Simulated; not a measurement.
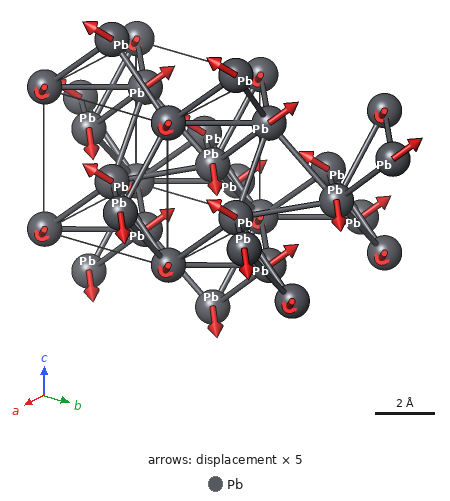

A relaxation of solid Pb (built on the N_198 type). The starting structure is drawn; red arrows show the displacements (the part carried along by the change of the cell is left out), 5 times their true length.

Style: ball-and-stick. Shown: the cell of the calculation, repeated 1 × 2 × 1 with one cell outlined, from a free direction.

Case: N type (P2_13, No. 198).

These are results of DFT PBE, scalar-relativistic, plane waves, PAW, not measurements.

Input file:
```yaml
crystal:
  lattice:
    - [5.2454185465, 0.0, 0.0]
    - [0.0, 5.2454185465, 0.0]
    - [0.0, 0.0, 5.2454185465]
  atoms:
    - { symbol: Pb, position: [0.03, 0.03, 0.03] }
    - { symbol: Pb, position: [0.47, 0.97, 0.53] }
    - { symbol: Pb, position: [0.53, 0.47, 0.97] }
    - { symbol: Pb, position: [0.97, 0.53, 0.47] }
basis:
  ecutwfc: 420
kpoints:
  mp_grid: { grid: [10, 10, 10] }
hamiltonian:
  xc: pbe
scf:
  occupations: { method: gaussian, width: 0.1 }
output:
  forces: true
  stress: true
  eigenvalues: true
relax:
  adjacent_minimum: "off"
  f_tol: 0.01
  max_steps: 80
  cell: { stress_tol: 0.05 }
```

### Describe the change and its energy.

The largest moves relative to the cell, 0.25 Å, are those of Pb1, Pb2, Pb3 and Pb4. Pb3 goes along [−1 1 1]. The drawn cell changes as follows: a = b = c 5.245 → 5.034 Å (−4.0 %); the volume changes by −11.6 %. Among the contacts that change: Pb1–Pb2 3.950 → 3.567 Å, Pb1–Pb2 (another image) 3.508 → 3.552 Å. Among the angles between lasting bonds that change: Pb2–Pb1–Pb3 68.5° → 60.3°, Pb2–Pb1–Pb4 128.2° → 120.3°, Pb2–Pb1–Pb2 96.8° → 90.2°. The space group, which depends on the tolerance, stays P2_13 (No. 198). Over 3 accepted moves (4 points after the start) the energy falls by 0.287 eV per cell of the calculation. The largest force component goes from 0.069 to 0.0065 eV/Å. Pressure: −3.05 GPa at the start and 0.02 GPa at the end. The SCF was repeated once at an unchanged geometry on a basis and grid sized afresh for the cell, which shifted the energy by 1.8 meV per cell of the calculation at most.

Run time: the PBE cell relaxation behind this (4 atoms in its input) took 1.8 min (wall time) on one thread (processor not recorded). The program was a development build.
